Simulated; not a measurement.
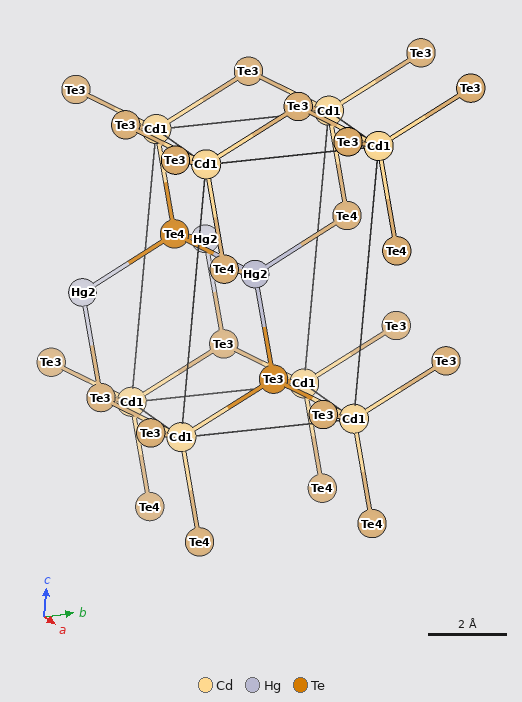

**Figure 1.** The structure as given in the input (ball-and-stick view of the reduced cell, seen slightly off an axis; neighbours outside the cell are drawn fainter; atoms are numbered from 1 in the order of the input).

## CdHgTe2: single-point calculation

CdHgTe2 (4 atoms in the cell), computed with DFT, r2SCAN, plane waves, PAW, no spin polarisation.

The structure was built on a prototype by a generator; it need not be a known phase. The geometry comes from this level: r2SCAN (a point of a series of strains). It belongs to a series of runs on one base structure; here: uniaxial_x strain +1.2%. Figures and captions count atoms from 1; the log counts them from 0 in places.

### The input
```yaml
crystal:
  lattice:
    - [2.3512002222, 1.3413696455, 7.5697176259]
    - [-2.3512002222, 1.3413696455, 7.5697176259]
    - [0.0, -2.682739291, 7.5697176259]
  atoms:
    - { symbol: Cd, position: [0.9993623828, -0.0006376172, 0.0027800727] }
    - { symbol: Hg, position: [0.4998711077, 0.4998711077, 0.5008927724] }
    - { symbol: Te, position: [0.3747425268, 0.3747425268, 0.373556663] }
    - { symbol: Te, position: [0.8760239827, 0.8760239827, 0.8727704919] }
kpoints:
  mp_grid: { grid: [6, 6, 6] }
  band_path:
    path:
      - [0.0, 0.0, 0.0]
      - [-0.5, -0.5, -0.5]
      - [-0.5, -0.1876003828, -0.8123996172]
      - [-0.1876003828, 0.1876003828, -0.5]
      - [0.0, 0.0, -0.5]
      - [0.0, 0.3438001914, -0.3438001914]
      - [-0.3438001914, 0.0, -0.6561998086]
      - [-0.5, 0.0, -0.5]
      - [-0.022135, -0.022135, -0.02474]
    npoints: 1
hamiltonian:
  xc: r2scan
scf:
  occupations: { method: fermi_dirac, width: 0.02 }
  n_extra_bands: 5
output:
  forces: true
  stress: true
  eigenvalues: true
```

Hardware: 4 threads of AMD EPYC (Zen 3), 192 GiB of memory available, shared host.

Run as:
```bash
dft run input.yaml --threads 4 --pin off --max-ram 3686MiB --backend cpu --events-out ev --progress --plain --runs-dir out
```

### What the program printed
```
basis.fft_grid_basis auto: the FFT boxes are laid along the combinations [[1, 0, -1], [0, 1, -1], [0, 0, 1]] of the cell's own vectors, 4.661, 4.661 and 8.031 Å long. The dense box has 36×36×60 points. Along the cell's own vectors, as sized, it would have 60×60×60, 2.78 times as many. basis.fft_grid_basis: typed keeps the cell's own vectors: state it where this run's energies or levels are differenced outside the engine with another run's, or held beside a run that keeps those vectors.
scf.n_extra_bands = 5 over 36 filled bands (N_el = 72.0): the run solves 41 bands
Engine: dft, x86_64-unknown-linux-gnu
Pseudopotentials: kind: paw
Pseudopotential: Cd, paw, valence charge 20, recommended cutoff 500 eV (meta_gga), Cd.paw
Pseudopotential: Hg, paw, valence charge 20, recommended cutoff 500 eV (meta_gga), Hg.paw
Pseudopotential: Te, paw, valence charge 16, recommended cutoff 500 eV (meta_gga), Te.paw
Functional definition: r2SCAN
  parameter k0 = 0.174
  parameter k1 = 0.065
  parameter a1 = 4.9479
  exchange = r2scan_x(k0 = k0, k1 = k1, a1 = a1)
  correlation = r2scan_c
Crystal: 4 atoms, lattice volume = 143.242 Å³
Basis set: ecut = 500 eV, 3645 PW (Γ), FFT grids on a1−a3, a2−a3, a3, exchange–correlation on 144×144×240 points (64 copies of the dense FFT grid, shifted against one another)
Bands: 41, of which v1, the nominal top of the filled ones, is band 36 counted from 1 (35 counted from 0)
Symmetry: 2 space group operations
Space group: Cm (ITA 8), of the structure as read, at distance tolerance 5.2e-5 Å
k-points: 68 of 216 (time reversal used)
Non-local potential: Cd, projectors of the file, l = 0: 3, l = 1: 2, l = 2: 2, l = 3: 1
Non-local potential: Hg, projectors of the file, l = 0: 3, l = 1: 2, l = 2: 2, l = 3: 1
Non-local potential: Te, projectors of the file, l = 0: 2, l = 1: 2, l = 2: 2, l = 3: 2
PAW form: soft (Blöchl's): semilocal exchange-correlation on the pseudo side does not see the compensation charge
PAW frozen core: Cd, regenerated for the run's functional (the file was generated under x = pbe(κ = 0.804, μ = 0.2195149727645171), c = pbe(β = 0.06672455060314922))
PAW frozen core: Hg, regenerated for the run's functional (the file was generated under x = pbe(κ = 0.804, μ = 0.2195149727645171), c = pbe(β = 0.06672455060314922))
PAW frozen core: Te, regenerated for the run's functional (the file was generated under x = pbe(κ = 0.804, μ = 0.2195149727645171), c = pbe(β = 0.06672455060314922))
PAW one-centre angular grid: Cd, 590 points (default); XC on 160 Gauss nodes
PAW one-centre angular grid: Hg, 590 points (default); XC on 160 Gauss nodes
PAW one-centre angular grid: Te, 590 points (default); XC on 160 Gauss nodes
Initial density: superposition of atomic densities (neutral atoms: chi_scale 0, normalization atom), corrected by the library's trained network
Initial wavefunctions: pseudopotential atomic-orbital guess
Functional: x = r2scan, c = r2scan; τ floored in thin density (d = 2e-4 eV/Å³)
SCF iter   1: F=—  HF=-36087.151828 eV  |F-HF|=—  |Δ(HF+E_count)|=         —  Δρ=5.19e-3  dr2=2.87e-2  dr2_τ=2.66e-2  ethr=1.77e-3  ⟨swp⟩=7.4  Hψ=10718  notcnv=0
preconditioner: auto → Resta (q_TF=auto, 2.433 Å⁻¹)  ε∞=4.2  [insulator: Δε(μ)=0.065 eV  Ē_g=10.349 eV  σ=0.020 eV  W_gap=0.65  n_scr=28 (ndim 8)  ℏωp=18.6 eV  f_vac=0.202  D(μ)=0.19/eV (n_scr^D=0)  ε∞_Penn≈4.2]
SCF iter   2: F=—  HF=-36087.157105 eV  |F-HF|=—  |Δ(HF+E_count)|=   5.28e-3  Δρ=2.54e-3  dr2=4.44e-3  dr2_τ=1.12e-3  ethr=3.98e-5  ⟨swp⟩=3.0  Hψ=5027  notcnv=0  defer=67
SCF iter   3: F=—  HF=-36087.158485 eV  |F-HF|=—  |Δ(HF+E_count)|=   1.38e-3  Δρ=8.45e-4  dr2=6.69e-4  dr2_τ=3.56e-5  ethr=6.16e-6  ⟨swp⟩=2.9  Hψ=5191  notcnv=0  defer=67
SCF iter   4: F=—  HF=-36087.158833 eV  |F-HF|=—  |Δ(HF+E_count)|=   3.48e-4  Δρ=1.52e-4  dr2=5.91e-5  dr2_τ=3.41e-6  ethr=9.29e-7  ⟨swp⟩=2.0  Hψ=4002  notcnv=0  defer=67
SCF iter   5: F=—  HF=-36087.158792 eV  |F-HF|=—  |Δ(HF+E_count)|=   4.09e-5  Δρ=6.63e-5  dr2=9.66e-6  dr2_τ=2.56e-7  ethr=8.21e-8  ⟨swp⟩=2.0  Hψ=4625  notcnv=0  defer=67
SCF iter   6: F=—  HF=-36087.158796 eV  |F-HF|=—  |Δ(HF+E_count)|=   4.18e-6  Δρ=1.52e-5  dr2=6.06e-7  dr2_τ=1.61e-8  ethr=1.34e-8  ⟨swp⟩=2.0  Hψ=3947  notcnv=0  defer=67
SCF iter   7: F=-36087.158797 eV  HF=-36087.158797 eV  |F-HF|=1.66e-8  |Δ(HF+E_count)|=   4.28e-7  Δρ=6.90e-6  dr2=7.59e-8  dr2_τ=2.96e-9  ethr=1.39e-10  ⟨swp⟩=10.0  Hψ=12090  notcnv=0
SCF 1 converged in 7 iterations: F = -36087.158797 eV  dr2 = 7.59e-8
  greatest PAW one-centre occupation: 1.001 electrons in one spin orbital (limit 2), on the Cd atom at site 0 (counted from 0), in its partial waves of l = 1
```

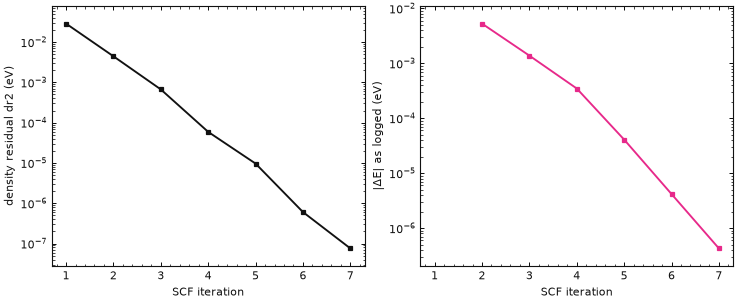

**Figure 2.** Convergence of the self-consistent field: density residual dr2 and size of the energy change against the SCF iteration. The residual falls at every step.

```
NSCF: frozen V_eff on 9 k-points
SCF converged after 7 iterations
Free energy (F): -36087.158797 eV
Harris-Foulkes:  -36087.158797 eV  (|F-HF|=1.66e-8)
Internal energy: -36087.158662 eV  (E = F + TS)
E sigma→0 (E₀):  -36087.158729 eV
Entropy (-TS):   -0.000134 eV (-0.034 meV/atom)
Fermi energy:    7.130160 eV
--- Per-component energies (eV) ---
  E_band       = -1679.810572
  E_kinetic    = 1467.411288
  E_local      = -10466.489673  (includes V_loc(G=0)·N_el)
  E_nonlocal   = -511.529752
  E_hartree    = 5171.048339
  E_xc         = -605.316535
  E_vxc        = -757.274160  (∫ρ·V_xc dr)
  E_paw        = -23451.065247  (= ΣΔE_a)
  E_vpaw       = -1805.248221  (= ΣTr[D̂ρ^β])
  E_aug_tail   = 0.000314  (compensation charges beyond the density's cutoff)
  E_vtau       = 51.226423  (kinetic-family band-sum trace: ∫τ·v_τ [+ j·A + Jᵃ·Aᵃ] dr)
  E_ewald      = -7691.073409
  E_core_change = -0.143987  (= ΣΔE_core)
  E_smearing   = -0.000134  (= −TS)
  E_closure    = 0.000000  (closes the sum)
  Σ components = -36087.158797   (vs F -36087.158797, Δ=0.00e0)
--- Forces (eV/Å), atoms counted from 1 ---
  atom   1  Cd     0.00000000    -0.00025533     0.00214261
  atom   2  Hg     0.00000000     0.00025926    -0.00242587
  atom   3  Te    -0.00000000     0.00144378    -0.00134021
  atom   4  Te     0.00000000    -0.00144482     0.00162909
  max |Σ_I F_I| component: 5.63e-6 eV/Å
--- Stress (GPa, compression-positive) ---
       -0.736022      -0.000000      -0.000000
       -0.000000      -0.368157       0.061376
       -0.000000       0.061376      -0.314114
  P = ⅓ Tr σ = -0.4728 GPa (-4.728 kbar)
--- Band table (eV; the first three rows and the last of 68) ---
  k-point 0: bands = ["-109.7456", "-98.0125", "-58.1659", "-58.1638", "-58.1630", "-57.5926", "-57.5925", "-57.5902", "-30.0582", "-30.0578", "-30.0328", "-30.0317", "-30.0306", "-29.9228", "-29.9123", "-29.9098", "-29.8934", "-29.8931", "-4.5751", "-4.0999", "-1.5844", "-1.5835", "-1.3827", "-1.3770", "-1.3763", "0.0171", "0.0186", "0.4052", "0.4279", "0.4314", "2.3254", "6.1456", "6.2063", "7.0294", "7.0588", "7.0718", "7.1758", "8.7145", "11.8709", "11.9268", "11.9902"]
  k-point 1: bands = ["-109.7456", "-98.0125", "-58.1659", "-58.1638", "-58.1630", "-57.5926", "-57.5925", "-57.5902", "-30.0582", "-30.0578", "-30.0328", "-30.0317", "-30.0306", "-29.9227", "-29.9123", "-29.9099", "-29.8934", "-29.8930", "-4.4711", "-4.0606", "-1.5635", "-1.5448", "-1.3942", "-1.3755", "-1.3389", "0.0568", "0.0571", "0.3836", "0.4289", "0.4646", "2.4406", "5.2254", "5.3602", "5.9342", "6.6415", "6.7400", "8.6383", "9.6627", "11.4274", "12.0752", "12.4374"]
  k-point 2: bands = ["-109.7456", "-98.0125", "-58.1659", "-58.1638", "-58.1630", "-57.5926", "-57.5925", "-57.5902", "-30.0584", "-30.0576", "-30.0328", "-30.0315", "-30.0307", "-29.9226", "-29.9123", "-29.9100", "-29.8934", "-29.8928", "-4.2361", "-4.0012", "-1.5248", "-1.4744", "-1.3995", "-1.3678", "-1.2301", "0.1311", "0.1671", "0.3773", "0.4427", "0.5566", "2.4360", "3.7869", "4.4719", "5.5907", "5.9158", "5.9794", "9.4071", "10.0834", "11.3352", "12.1654", "13.0889"]
  k-point 67: bands = ["-109.7456", "-98.0125", "-58.1659", "-58.1638", "-58.1630", "-57.5926", "-57.5925", "-57.5902", "-30.0582", "-30.0578", "-30.0328", "-30.0317", "-30.0306", "-29.9228", "-29.9123", "-29.9098", "-29.8934", "-29.8931", "-4.4269", "-4.2534", "-1.5832", "-1.5823", "-1.4336", "-1.3759", "-1.3756", "0.0129", "0.0146", "0.1664", "0.4269", "0.4302", "3.7620", "4.5552", "6.3812", "6.4389", "6.7149", "6.7672", "8.2879", "9.0999", "12.3611", "12.3791", "12.4349"]
```

### Results in brief

```json
{"quantity": "outcome", "value": "converged"}
{"quantity": "space group (tolerance 0.01 Å)", "value": "Cm (8)"}
{"quantity": "electrons treated", "value": "72"}
{"quantity": "free energy", "value": "−36087.1588 eV"}
{"quantity": "Fermi energy", "value": "7.130 eV"}
{"quantity": "band gap", "value": "0.10 eV"}
{"quantity": "pressure", "value": "−0.47 GPa"}
{"quantity": "largest force (length of the vector)", "value": "0.002 eV/Å"}
{"quantity": "wall time", "value": "18 s (CPU time 65 s)"}
{"quantity": "peak memory", "value": "1 GiB"}
```

### Remarks

Spin–orbit coupling is left out, which matters for Hg.
